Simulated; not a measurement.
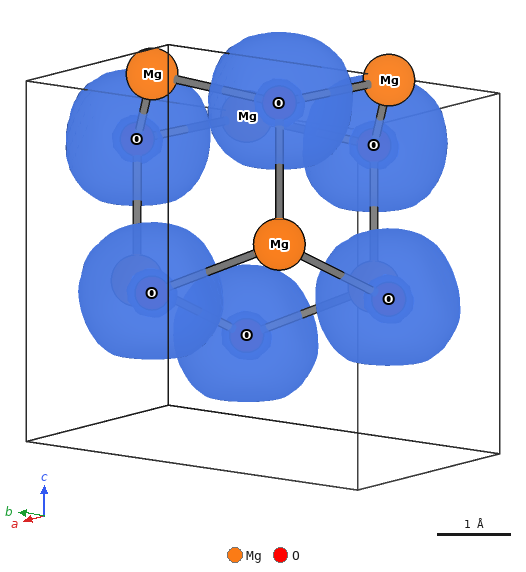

Figure 1: MgO. Isosurface of the ELF at 0.65 (blue), seen at an oblique angle. Only the valence region is drawn (cores and ρ < 0.01 e/Å³ removed). Sticks mark near contacts.

Space group Cmc2₁; started from the wurtzite prototype, which need not be the ambient phase; changed on purpose from its base cell (uniaxial x strain -2.0%); computed pressure about 7 GPa in this cell.

Computed with DFT, PBE, plane waves, PAW.

In a PAW calculation such maps are meaningful between the atoms, not at the nuclei.

```xyz
8
Lattice="3.2225 0.0000 0.0000 0.0000 5.6954 0.0000 0.0000 0.0000 5.0344" Properties=species:S:1:pos:R:3 pbc="T T T"
Mg    0.0000    1.9060    4.9909
Mg    1.6112    4.7536    4.9909
Mg    1.6112    0.9417    2.4737
Mg    0.0000    3.7894    2.4737
O     0.0000    1.9079    1.9314
O     1.6112    4.7556    1.9314
O     1.6112    0.9397    4.4486
O     0.0000    3.7874    4.4486
```

**What do the ELF domains correspond to?**

The surface consists of four regions wrapped around O (the valence shell of each), counted in one cell of 8 atoms. Regions shared between cells count once.

Values along some short contacts:
Mg–O (1.96 Å): the ELF peaks at about 0.85 in the valence shell of O, 0.7 Å from its nucleus, and is about 0.35 at the midpoint: a closed-shell, largely ionic contact.

The PBE single point behind this (4 atoms in its input) took 4.8 s (wall time) on 4 threads of Arm Neoverse V1, with a peak memory of 0.46 GiB. Launch command: `dft run input.yaml --threads 4 --pin off --max-ram 4608MiB --backend cpu --events-out ev --progress --plain --runs-dir out`. The host was shared with other jobs. The program was a development build.
